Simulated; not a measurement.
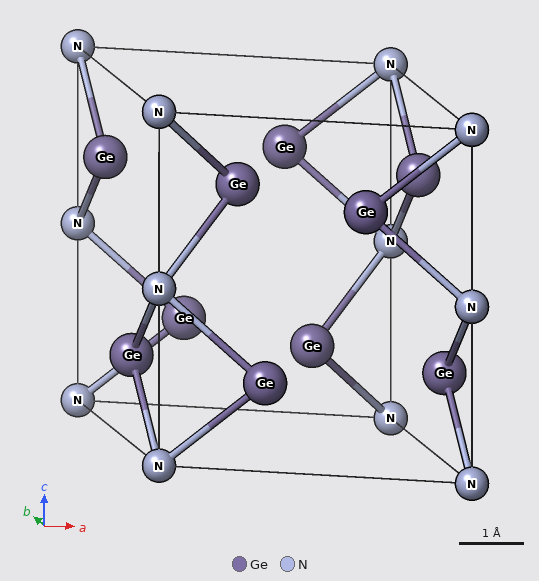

The crystal in a ball-and-stick representation, seen slightly off an axis. The wireframe shows the conventional unit cell. Cell: a = 5.14 Å, b = 5.14 Å, c = 5.72 Å, α = 90.00°, β = 90.00°, γ = 120.00°.

The cell started as a structure type filled with these elements by a generator (whether the compound takes this form wasn't checked). Earlier steps of the study, as a rule a relaxation of our own, may have changed the cell and positions, so they can lie some per cent off the listed ones. A calculation with the program used it as input.

### Describe the crystal.

Formula: Ge3N. Space group P6_3/mcm (No. 193), lattice primitive hexagonal. The cell comprises 2 formula units: 6 Ge, 2 N. The Ge atoms are each bonded to two N in a bent arrangement at about 2.3 Å. Around each N lie six Ge in a distorted octahedral arrangement at about 2.3 Å. The bonds build Ge3N chains along [001].

Results below were computed with DFT PBE, scalar-relativistic, plane waves, PAW; the settings were an energy cutoff of 420 eV, k-point mesh 12×12×8, Gaussian smearing of 0.1 eV, no spin polarisation.

### Classify it as metallic or gapped, with the value.

No gap: in this calculation bands cross the Fermi level.

### How charged are the atoms, by the Bader scheme?

Ge +0.44 e; N -1.31 e.

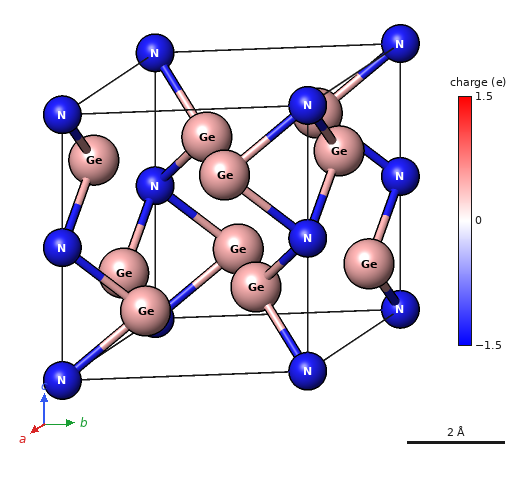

The atoms coloured by those charges. The run's cell of 8 atoms is drawn.

### Do the forces and the stress vanish for this geometry?

Yes. All forces vanish to within 0.01 eV/Å. The pressure is 0.0 GPa, close to zero.

Cost: the PBE single point behind this (8 atoms in its input) took 3.8 min of wall time on one thread of Intel Xeon at 2.7 GHz, with a peak memory of 1.1 GiB. The command was `dft run input.yaml --threads 1 --pin off --max-ram 2560MiB --backend cpu --events-out ev --progress --plain --runs-dir out`. The host was shared, so the time is rough. The program was a development build.
